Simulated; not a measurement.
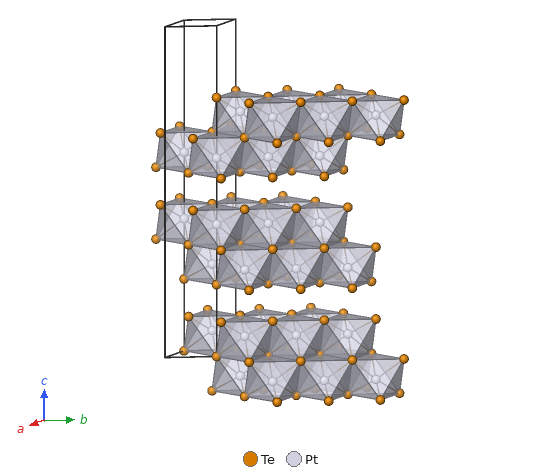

Polyhedra are drawn about Pt (bonds: Pt–Te below 3.3 Å); other atoms are plain spheres.

Te₃Pt₂ (space group R-3m, No. 166). Coordinates: the geometry relaxed with the program, DFT PBE, scalar-relativistic, plane waves, PAW; the starting structure was generated, so it need not be a known form of this composition.

Sharing among the drawn polyhedra:

```tsv
site	polyhedron	corner-sharing neighbours	edge-sharing	face-sharing	bond (Å)
Pt	PtTe6 octahedron	3	9	0	2.66–2.89
```

They form layers of corner- and edge-sharing octahedra parallel to (001).

Timing: the PBE cell relaxation behind this (5 atoms in its input) took 4.4 min of wall time on one thread (processor not recorded). The program was a development build.
